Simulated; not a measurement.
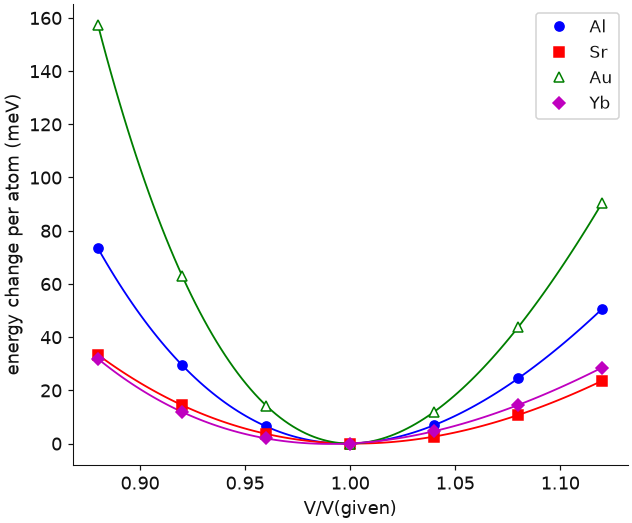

The figure shows the energy change per atom against V/V(given), with one curve for each element, for Al, Au, Sr and Yb (all in space group P6/mmm (No. 191)).

Calculation: plane-wave DFT, scalar-relativistic PAW made under PBE with cores redone for the functional, no dispersion; the given relaxed cell is scaled uniformly, energy at zero smearing counts from the unscaled cell, pressure at the given Fermi-Dirac smearing is positive in compression. Level: r2SCAN, no spin polarisation.

| setting | value |
| --- | --- |
| wave cutoff | 500 eV |
| smearing width | 0.1 eV |

Settings that differ: Al: k mesh 9×9×13; Sr: k mesh 6×6×9; Au: k mesh 9×9×13; Yb: k mesh 7×7×10; V(given) differs: Al 16.50 Å³/atom, Sr 57.26 Å³/atom, Au 17.92 Å³/atom, Yb 34.56 Å³/atom.

Order the curves by fitted bulk modulus, smallest first.

Answer. Sr 11, Yb 20, Al 81, Au 146 GPa.

Cost: 28 timed runs behind this (r2SCAN equation of state; inputs of 3 atoms) took 7.1 to 94 s of wall time each (median 27 s), on one thread of Intel Xeon Platinum 8259CL (Skylake/Cascade Lake). The hosts were shared, and the program was a development build.
